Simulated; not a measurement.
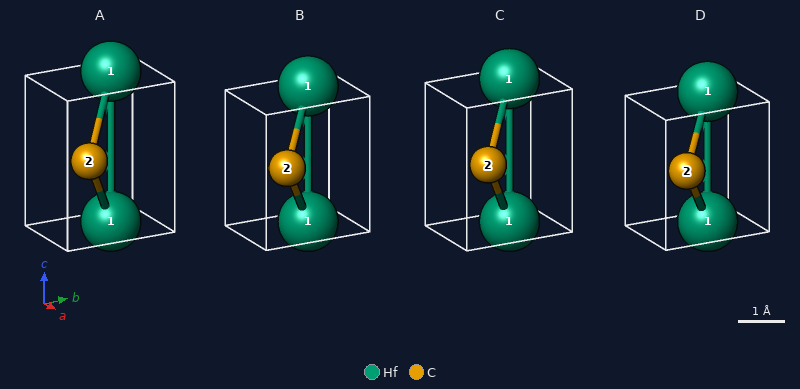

4 geometries from one relaxation of a crystal of HfC (a generated structure, set up in P-6m2) (coarse preliminary run), in shuffled order. A ball-and-stick model of the cell of the calculation, seen slightly off an axis.

Level of theory: DFT PBE, scalar-relativistic, plane waves, PAW. (plane-wave cutoff 420 eV; k-point mesh 6 × 6 × 6; occupations gaussian; smearing width 0.1 eV; no spin polarisation; cell and atoms relaxed; force threshold 0.04 eV/Å; at most 70 steps)

Question: Put them in the order of the run, from the start to the converged end.

Answer: A, C, B, D. They are steps 0, 1, 2, 7, at +497 meV per atom, +210 meV per atom, +35.7 meV per atom relative to the last. After 6 accepted moves (7 points after the start) the energy has fallen by 497 meV per atom. All forces vanish by symmetry, so only the cell relaxes. The pressure goes from −29.84 to −0.16 GPa. At 1 point the geometry stayed and the basis and grid were re-selected for the new cell (energy shift of 1.5 meV per atom at most each time). The atoms keep their places relative to the cell (all moves are under 0.005 Å). The drawn cell changes as follows: a = b 3.380 → 3.251 Å (−3.8 %), c 3.341 → 2.893 Å (−13.4 %); the volume changes by −19.9 %. Among the contacts that change: Hf1–Hf1 3.341 → 2.893 Å, Hf1–C2 2.569 → 2.370 Å, Hf1–Hf1 (another image) 3.380 → 3.251 Å. Bond angles that change, for instance: Hf1–C2–Hf1 81.1° → 75.2°, Hf1–C2–Hf1 82.3° → 86.6°, Hf1–C2–Hf1 135.4° → 133.3°. The space group stays P-6m2 (No. 187). The run took 18 s on 1 thread of Arm Neoverse V1, with other jobs on the host, peak memory 0.3 GiB.
